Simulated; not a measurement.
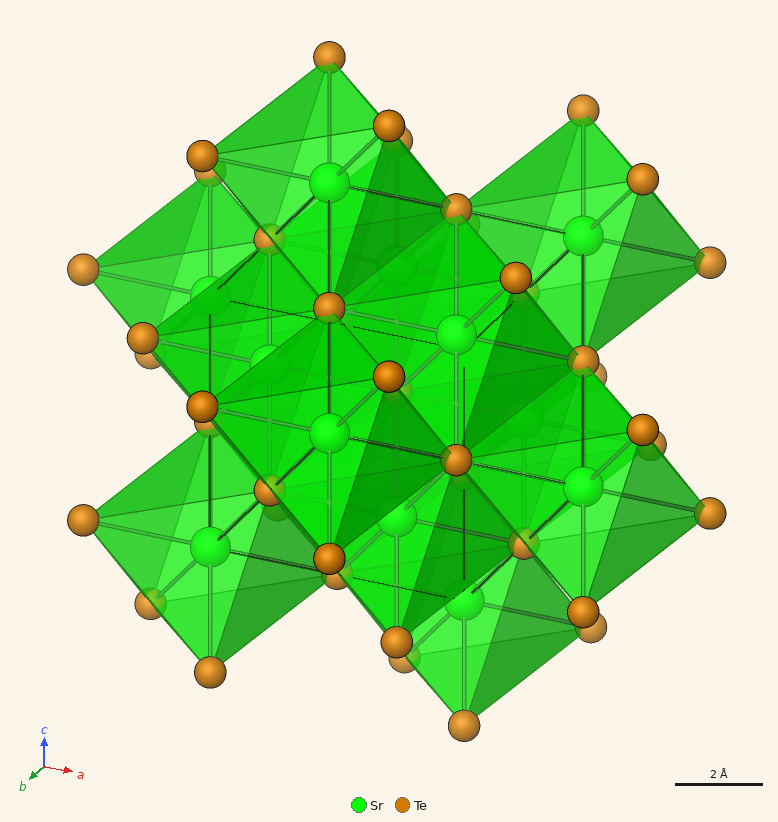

Polyhedral drawing of the structure, looking from a general direction. The lines enclose the conventional unit cell; boundary atoms appear with their images. Some atoms of the next cells are drawn as well.

SrTe, space group Fm-3m (No. 225), a = 6.46 Å, b = 6.46 Å, c = 6.46 Å, α = 90.00°, β = 90.00°, γ = 90.00°.

Run with DFT LDA, scalar-relativistic, plane waves, PAW and these settings: E_cut = 420 eV, k-points about 0.21 Å⁻¹ apart, no spin polarisation.

Classify it as metallic or gapped, with the value.

A semiconductor at this level, with a gap of 1.35 eV on the k-mesh (the true edges may lie between mesh points, so the gap can be somewhat smaller).

Its origin is a structure type filled with these elements by a generator (whether the compound takes this form wasn't checked). Earlier steps of the study, as a rule a relaxation of our own, may have changed the cell and positions, so they can lie some per cent off the listed ones. The program was used for an electronic-structure calculation on it.

Time and hardware: the LDA phonon run behind this needed 2 min of wall time on one thread of Arm Neoverse N1, with a peak memory of 0.54 GiB. Command: `dft run input.yaml --threads 1 --pin off --max-ram 1228MiB --backend cpu --events-out ev --progress --plain --runs-dir out`. The host was shared with other jobs. The program was a development build.
